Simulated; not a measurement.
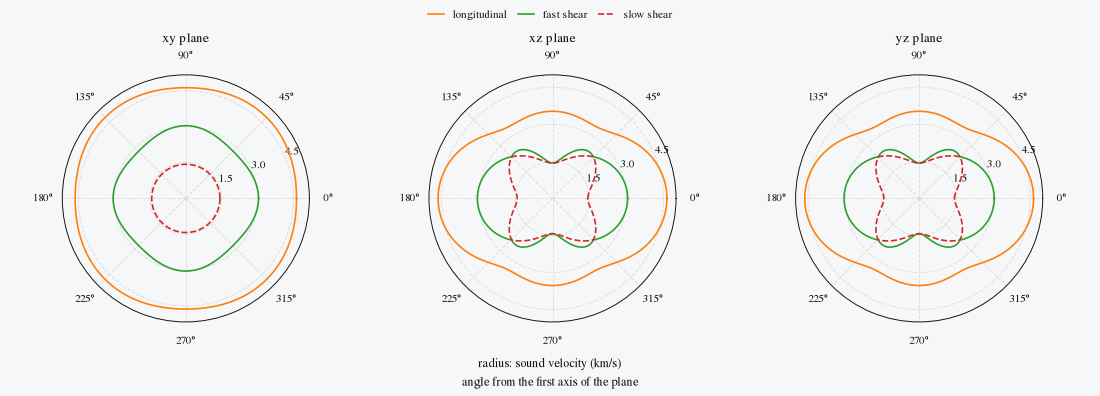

Plotted: sound velocities against the direction of travel in the xy, xz and yz planes, from the elastic constants and the density for Th₂TeN₂, space group I4/mmm (No. 139) (cell built by us, not taken from a database).

Structure:
```yaml
crystal:
  lattice:
    - [-2.05156, 2.05156, 6.58852]
    - [2.05156, -2.05156, 6.58852]
    - [2.05156, 2.05156, -6.58852]
  atoms:
    - { symbol: Th, position: [0.33643, 0.33643, 0.00000] }
    - { symbol: Th, position: [0.66357, 0.66357, 0.00000] }
    - { symbol: N, position: [0.75000, 0.25000, 0.50000] }
    - { symbol: N, position: [0.25000, 0.75000, 0.50000] }
    - { symbol: Te, position: [0.00000, 0.00000, 0.00000] }
```

Computed with an electronic-structure code: plane-wave density functional theory, PAW datasets, Gaussian smearing 0.05 eV: elastic constants from the stress of strained cells with relaxed atoms, Voigt order in the Cartesian frame of the cell vectors, engineering shear strains. Level: r2SCAN, no spin polarisation.

PAW set soft_2; wave cutoff 500 eV; k mesh 8×8×8.

**How fast does sound travel along the Cartesian axes?**

Along x the longitudinal wave runs at 4.63 km/s and the transverse ones at 3.04 and 1.43 km/s; along y the longitudinal wave runs at 4.63 km/s and the transverse ones at 3.04 and 1.43 km/s; along z the longitudinal wave runs at 3.53 km/s and the transverse ones at 1.43 and 1.43 km/s; along x + y they run at 4.78, 2.79 and 1.43 km/s (density 9.28 g/cm³).

Cost: the r2SCAN elastic-constant run behind this (5 atoms in its input) took 7.5 min (wall time) on 8 threads (processor not recorded). The command was `dft run input.yaml --threads 8 --pin off --max-ram 14336MiB --backend cpu --events-out ev --progress --plain --runs-dir out`. The program was a development build.
